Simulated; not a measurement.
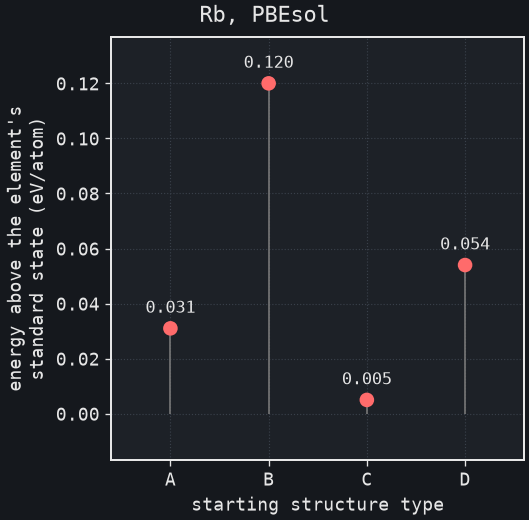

The figure shows the energy above the element's standard state of each starting structure type for Rb. The labels are replaced by letters. In alphabetical order the cases are: alpha-boron type; alpha-gallium type; beta-tungsten (A15); simple hexagonal.

Computed with an electronic-structure code: a formula put on the sites of a structure type, uncorrected energy per atom over the elements' standard states (H N O F Cl as gases), plane-wave PAW DFT, cell and atoms relaxed at 0 K and 0 GPa, spin start parallel or as listed, metals to 4 meV/atom. Level: PBEsol, no spin polarisation.

```csv
setting,value
wave cutoff,420 eV
```

The names give the starting types; a cell can relax into another structure.

### Which letter stands for which starting structure type?

A: alpha-gallium type (0.031 eV/atom); B: alpha-boron type (0.120 eV/atom); C: beta-tungsten (A15) (0.005 eV/atom); D: simple hexagonal (0.054 eV/atom).

Run times: 4 timed runs behind this (PBEsol cell relaxation) took 13 s to 2 min of wall time each, on 1 to 4 threads (processor not recorded). The program was a development build.
